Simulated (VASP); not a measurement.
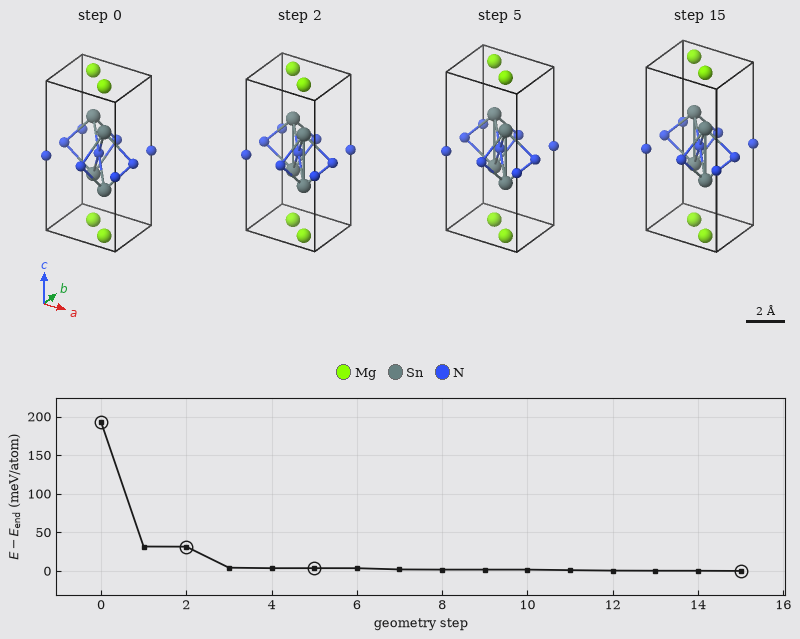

Frames of a relaxation of a crystal of MgSn2N2 (a generated structure, set up in P6/mmm), marked on the history of the run. A ball-and-stick model of the cell of the calculation, seen slightly off an axis.

The run lets cell and atoms move.

Level of theory: VASP, Kohn-Sham DFT of a periodic cell, PBE, VASP PAW PBE potentials, recommended.

Input file:
```
SYSTEM = MgSn2N2
ALGO     = Fast           ! electronic algorithm
EDIFF    = 1E-4           ! SCF threshold, eV
EDIFFG   = -0.08          ! ionic threshold
ENCUT    = 520            ! plane-wave cutoff, eV
GGA      = PE             ! functional
IBRION   = 2              ! ionic algorithm
ISIF     = 3              ! what is computed and relaxed
ISMEAR   = 0              ! smearing method
LASPH    = .True.         ! aspherical terms in the spheres
LCHARG   = .False.        ! write CHGCAR
LREAL    = Auto         
LWAVE    = .False.        ! write WAVECAR
NELM     = 60             ! most SCF steps
NSW      = 24             ! ionic steps
PREC     = Normal         ! precision mode
SIGMA    = 0.15           ! smearing width, eV
```

Launched with:
```bash
cat potpaw_PBE.64/Mg/POTCAR potpaw_PBE.64/Sn_d/POTCAR potpaw_PBE.64/N/POTCAR > POTCAR
mpirun -np 1 vasp_std > vasp.out
```

> Describe the path.

The largest moves relative to the cell, 0.31 Å, are those of Sn atoms. N and Mg stay in place. Cell: a = b 5.682 → 5.785 Å (+1.8 %), c 8.236 → 8.985 Å (+9.1 %). Volume +13.1 %. Near-neighbour distances that change, for instance: Mg–Sn 2.527 → 3.066 Å, Sn–Sn 3.181 → 2.854 Å, N–Sn 2.285 → 2.196 Å. Among the angles between lasting bonds that change: Sn–N–Sn 91.8° → 99.0°, Sn–N–Sn 88.2° → 81.0°, N–Sn–N 76.9° → 82.4°. The space group stays P6/mmm (No. 191). The energy falls by 193 meV per atom in 15 geometry steps. The largest force component goes from 3.8 to 0.035 eV/Å. Pressure: −0.15 GPa at the start and 0.29 GPa at the end. The volume changes by over a tenth within one run on a fixed set of plane waves, so the end point should be relaxed again from the new cell. It ran on 1 thread of Intel(R) Xeon(R) Platinum 8488C (Sapphire Rapids) (shared host). From step 0 to 2: Sn atoms move most (0.19 Å), volume −0.3 %, energy −162 meV per atom. From step 2 to 5: Sn atoms move most (0.04 Å), volume +11.2 %, energy −27.9 meV per atom. From step 5 to 15: Sn atoms move most (0.06 Å), volume +2.0 %, energy −3.6 meV per atom.

Limits of the set-up: without a dispersion correction the spacing of layers or molecules that only dispersion holds together is unreliable.

Timing: the PBE cell relaxation behind this (10 atoms in its input) needed 7.3 min on one MPI rank of Intel Xeon Platinum 8488C (Sapphire Rapids). The machine was shared with other jobs.
